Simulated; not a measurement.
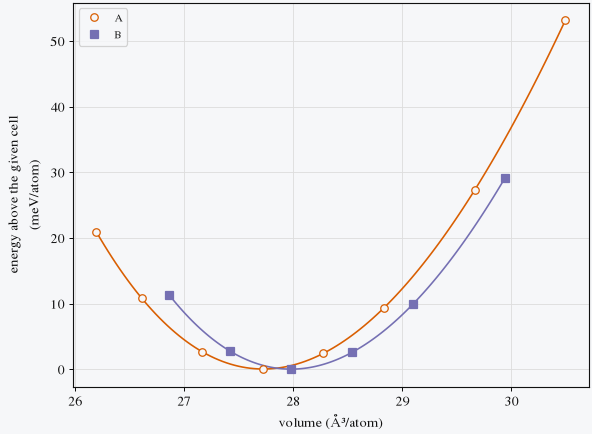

The figure compares two calculations of the energy against volume, each curve from its own zero. The first is for LaP, space group Fm-3m (No. 225) (cell built by us, not taken from a database).

The cell holds 2 atoms.

Method: plane-wave density functional theory, PAW datasets, Gaussian smearing 0.05 eV: equation of state, the given cell scaled in volume with shape and atoms relaxed at each volume; third-order Birch-Murnaghan fit. Level: PBE, no spin polarisation.

PAW set soft_2; wave cutoff 420 eV; k mesh 10×10×10; symmetry use detected.

In the second, the level changes from PBE to r2SCAN, each curve being scaled from that level's own relaxed cell. The second calculation uses wave cutoff 500.0 eV.

**Which of A and B is the second calculation, and what did the change do?**

B. The equilibrium volume rises from 27.73 to 27.98 Å³/atom (+0.9 %) and the bulk modulus rises from 72.2 to 75.9 GPa (+5.1 %).

V0 and the bulk modulus come from third-order Birch–Murnaghan fits.

Wall times with 2 atoms in the input, where recorded: r2SCAN single point (6 runs), 0.99 to 4.9 s each on 2 threads of AMD EPYC 9R45 (Zen 5); PBE single point (8 runs), 1.9 to 12 s each on 2 threads of Arm Neoverse N1. This isn't a like-for-like benchmark. The hosts were shared, so the times are rough. The program was a development build.
